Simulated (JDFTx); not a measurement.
# Energy of CuO along an even scaling of the cell

System: CuO (2 atoms in the cell).
Method: Kohn-Sham DFT of a periodic cell, PBE, PseudoDojo-SR-PBE-0.5-standard, no spin polarisation (JDFTx 1.7.0 (patched build)).

The 7 runs differ only in the geometry, by an even scaling of the cell at fixed fractional positions. The structure was built on a prototype by a generator; it need not be a known phase.

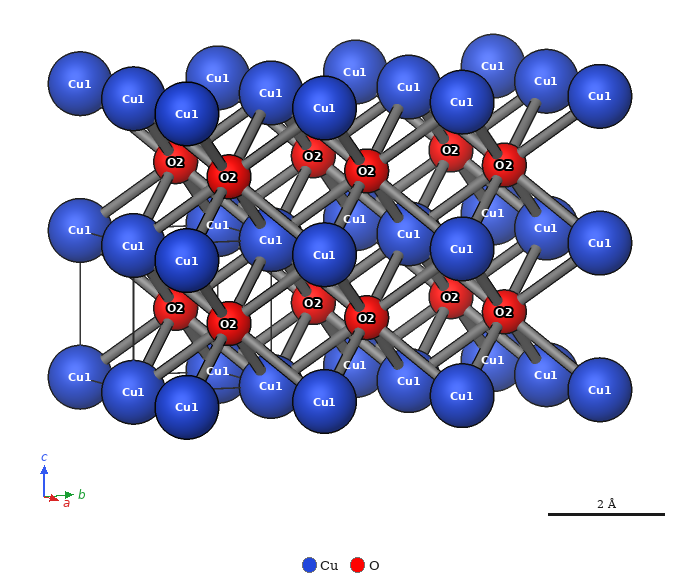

Figure 1. The structure of run 4 (ball-and-stick view of the cell of the calculation, repeated 2 × 3 × 2, seen slightly off an axis; atoms are numbered from 1 in the order of the input).

**Input of run 4**
```
lattice \
    4.8236215721     0.0000000000     0.0000000000 \
    0.0000000000     4.8236215721     0.0000000000 \
    0.0000000000     0.0000000000     4.8236215721
coords-type Lattice
ion Cu     0.0000000000     0.0000000000     0.0000000000 1
ion O      0.5000000000     0.5000000000     0.5000000000 1

ion-species pseudo/Cu.upf
ion-species pseudo/O.upf
elec-cutoff 46 368
elec-ex-corr gga-PBE
kpoint-folding 10 10 10
elec-smearing Fermi 0.0018374661
elec-n-bands 19
electronic-SCF nIterations 100 energyDiffThreshold 1e-09
electronic-minimize nIterations 30 energyDiffThreshold 1e-7
forces-output-coords Cartesian

dump-name run.$VAR
dump End Ecomponents EigStats BandEigs Kpoints Forces Stress
```

Command:
```bash
jdftx -c 1 -i CuO.in -o CuO.out
```

Lattice vectors (Å) and fractional positions of run 4:
```
   2.552551    0.000000    0.000000
   0.000000    2.552551    0.000000
   0.000000    0.000000    2.552551
Cu  0.000000  0.000000  0.000000
O   0.500000  0.500000  0.500000
```

Run 5 differs from it as follows:
```diff
-    4.8236215721     0.0000000000     0.0000000000 \
-    0.0000000000     4.8236215721     0.0000000000 \
-    0.0000000000     0.0000000000     4.8236215721
+    4.8555670168     0.0000000000     0.0000000000 \
+    0.0000000000     4.8555670168     0.0000000000 \
+    0.0000000000     0.0000000000     4.8555670168
```

**Results, with one run withheld**

```csv
run,volume per atom (Å³),"free energy per atom, from the lowest run given (meV)",pressure (GPa)
1,7.817,133.16,39.27
2,7.983,96.02,32.33
3,8.149,65.71,26.12
4,8.316,41.54,20.47
5,8.482,?,?
6,8.648,9.21,10.93
7,8.815,0.00,6.83
```

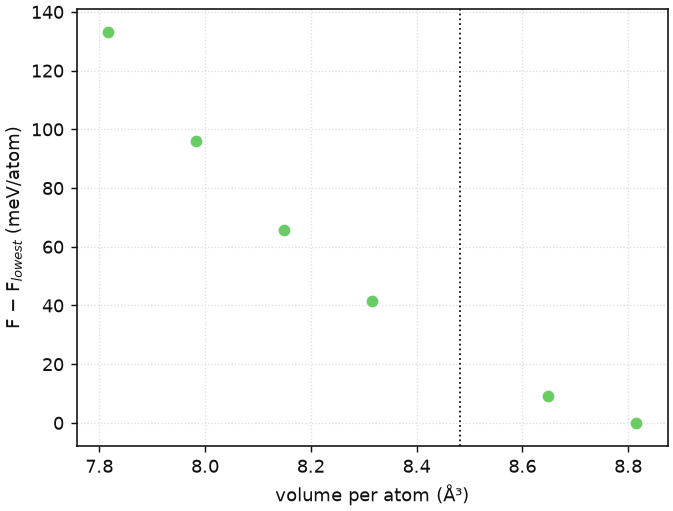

Figure 2. Free energy per atom of the runs given; the dotted line marks run 5.

What should run 5 give?

A cubic polynomial in V^(−2/3) (the Birch–Murnaghan form), fitted to the 6 runs given, misses them by at most 0.05 meV per atom. With x = V^(−2/3) − 0.24442 Å⁻², it reads F = 46.834 + 6915.1 x + 2.2893e+05 x² + 4.0273e+05 x³ (meV per atom). At run 5 it gives 22.90 meV per atom, and the run itself gives 22.90. The slope of the fit gives a pressure −dF/dV of 15.47 GPa there, and the run prints 15.44 GPa. The fit has no minimum inside this range.

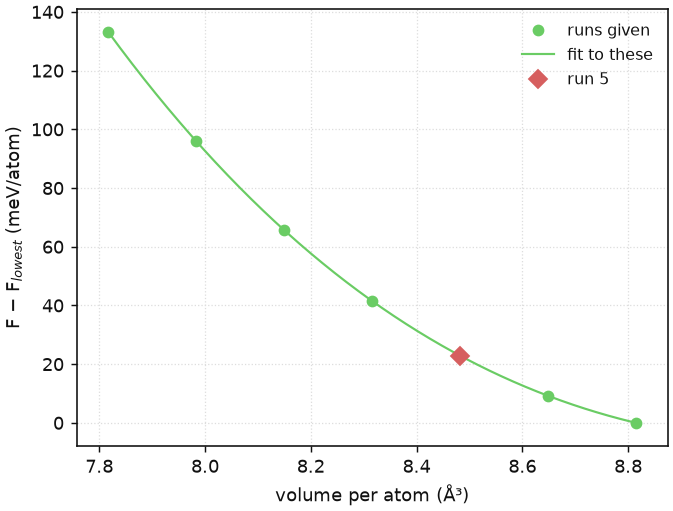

Figure 3. The fit and the withheld run.

**Some lines of the output (run 5)**
```
[...]
unit cell volume = 114.477
     Etot =     -201.4495469189903076
        F =     -201.4503863303469871
	HOMO-LUMO gap: +0.001377
	Optical gap  : +0.014027 at state 10 ( [ +0.000000 +0.100000 +0.500000 ] spin 0 )
```

Notes: The run has no spin polarisation, so a magnetic state may lie lower.

Time and hardware: 7 timed runs behind this (PBE equation of state; inputs of 2 atoms) took 43 to 59 s of wall time each (median 44 s), on one thread of Arm Neoverse V2. The hosts were shared with other jobs, which can slow a run.
